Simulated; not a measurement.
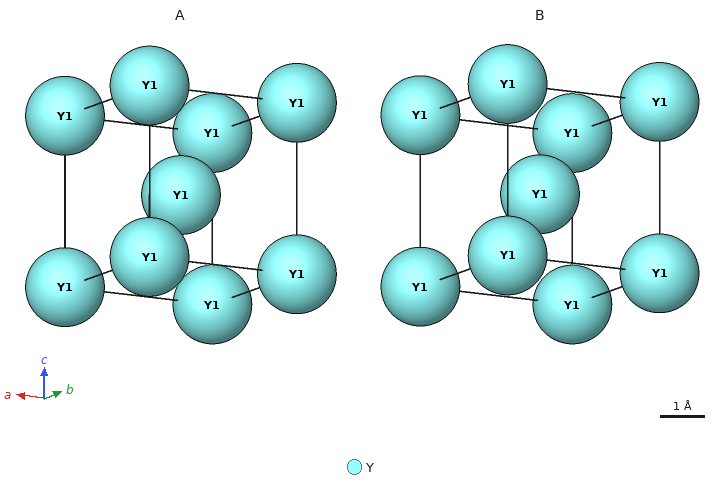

Two geometries of solid Y (a generated structure, set up in Im-3m): one is the relaxed structure, the other was perturbed away from it. A spheres-only model of the conventional cell (2 times the calculation's cell), seen from a free direction. Lengths and directions refer to the drawn axes.

These are results of DFT, PBE, PAW with the program's default frozen-core files, scalar-relativistic, not measurements. Settings: plane-wave cutoff 420 eV; k-point mesh 13 × 13 × 13; occupations fermi dirac; smearing width 0.05 eV; no spin polarisation.

### Which is the distorted one, and what does the distortion cost?

Structure A is the perturbed one. The cell is strained by 0.0 % along c and −3.0 % across it (volume −5.9 %), the atoms keeping their fractional coordinates. No relaxation follows. It costs 12.0 meV per atom. The pressure goes from 0.0 to 2.5 GPa. The principal stresses (compression positive) are 3.2 GPa along c and 2.1 GPa across it. All forces vanish by symmetry. Near-neighbour distances before and after: Y–Y 3.501 → 3.431 Å. The space group (tolerance 0.01 Å) goes from Im-3m (No. 229) to I4/mmm (No. 139).

Timing: of two timed runs behind this, the shorter took 3.9 s of wall time and the longer 4 s, on one thread (processor not recorded). The program was a development build.
